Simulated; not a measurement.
System: CaF₂, space group Fm-3m (No. 225) (cell built by us, not taken from a database).

Starting cell:
```yaml
crystal:
  lattice:
    - [0.00000, 2.71959, 2.71959]
    - [2.71959, 0.00000, 2.71959]
    - [2.71959, 2.71959, 0.00000]
  atoms:
    - { symbol: Ca, position: [0.00000, 0.00000, 0.00000] }
    - { symbol: F, position: [0.25000, 0.25000, 0.25000] }
    - { symbol: F, position: [0.75000, 0.75000, 0.75000] }
```

Method: Born effective charges by linear response at the zone centre, in units of the proton charge, Cartesian axes of the given cell; DFT, r2SCAN, plane waves, PAW. Level: r2SCAN, no spin polarisation.

periodic directions 3; potentials PAW; wave cutoff 500 eV; k mesh 6×6×6.

What does the calculation give for the mean Born effective charge of each atom? The cases: Ca; F 1; F 2.

The largest in size is that of Ca, 2.35 e, and the charges add up to 0.00 e. The charges are isotropic.

```json
{"atom": "Ca", "mean Born effective charge (e)": "2.345"}
{"atom": "F 1", "mean Born effective charge (e)": "-1.173"}
{"atom": "F 2", "mean Born effective charge (e)": "-1.173"}
```

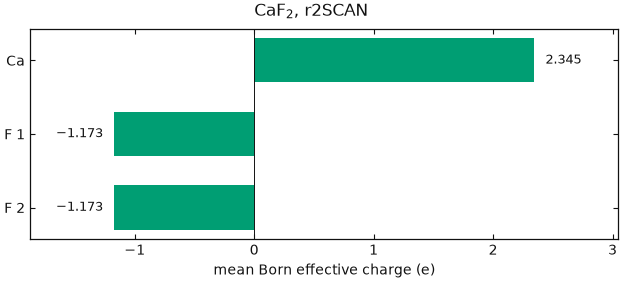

Timing: the run behind this (3 atoms in its input) took 5.5 s (wall time) on 2 threads of AMD EPYC 7R13 (Zen 3), with a peak memory of 0.76 GiB. Command: `dft run input.yaml --threads 2 --pin off --max-ram 18432MiB --backend cpu --events-out ev --progress --plain --runs-dir out`. The host was shared with other jobs. The program was a development build.
